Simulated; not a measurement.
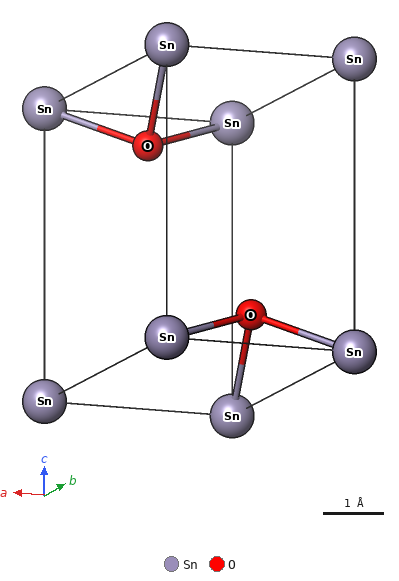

Normal modes of solid SnO$_{2}$ (a generated structure), space group P-3m1 (No. 164), at the zone centre. The picture is a ball-and-stick view of the cell of the calculation, seen from a free direction.

Computed with DFT PBE, scalar-relativistic, plane waves, PAW.

The input:
```yaml
crystal:
  lattice:
    - [3.2279739415, 0.0, 0.0]
    - [-1.6139869707, 2.7955074361, 0.0]
    - [0.0, 0.0, 5.5218885266]
  atoms:
    - { symbol: Sn, position: [0.0, 0.0, 0.0] }
    - { symbol: O, position: [0.3333333333, 0.6666666667, 0.183204005] }
    - { symbol: O, position: [0.6666666667, 0.3333333333, 0.816795995] }
basis:
  ecutwfc: 420
kpoints:
  mp_grid: { grid: [12, 12, 6] }
hamiltonian:
  xc: pbe
scf:
  occupations: { method: fixed }
output:
  eigenvalues: true
phonons:
  method: dfpt
  dielectric: true
  rigid_motions: translations
  eigenvectors: true
  qmesh: [3, 3, 1]
  temperatures: { t_max: 1000, t_step: 100 }
  qpath:
    path:
      - [[0.0, 0.0, 0.0], [0.5, 0.0, 0.0], [0.33333333, 0.33333333, 0.0], [0.0, 0.0, 0.0], [0.0, 0.0, 0.5], [0.5, 0.0, 0.5], [0.33333333, 0.33333333, 0.5], [0.0, 0.0, 0.5]]
      - [[0.5, 0.0, 0.5], [0.5, 0.0, 0.0]]
      - [[0.33333333, 0.33333333, 0.5], [0.33333333, 0.33333333, 0.0]]
    npoints: 8
```

Run as
```bash
dft run input.yaml --threads 1 --pin off --max-ram 2560MiB --backend cpu --events-out ev --progress --plain --runs-dir out
```

Frequencies are those without the non-analytic (LO–TO) term.

> Which optical modes does it have, at what frequencies, and is it stable there?

The calculation's cell holds 3 atoms, so there are 6 optical modes, in 4 levels. The optical modes span E_u + E_g + A₁g + A₂u. No level is unstable.

```
level  symmetry  frequency (cm⁻¹)         activity
    1       E_u               379  infrared-active
    2       E_g               430     Raman-active
    3       A₁g               475     Raman-active
    4       A₂u               478  infrared-active
```

The modes drawn as arrows (one member of each degenerate set):

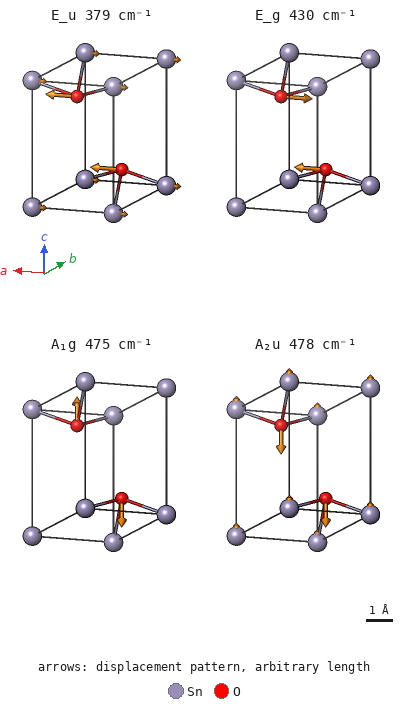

Limits of the set-up: without a dispersion correction the spacing of layers or molecules that only dispersion holds together is unreliable.

A run of the PBE phonon calculation behind this took 7.8 min (wall time) on one thread of Arm Neoverse V2, with a peak memory of 1.3 GiB. The host was shared with other jobs. The program was a development build.
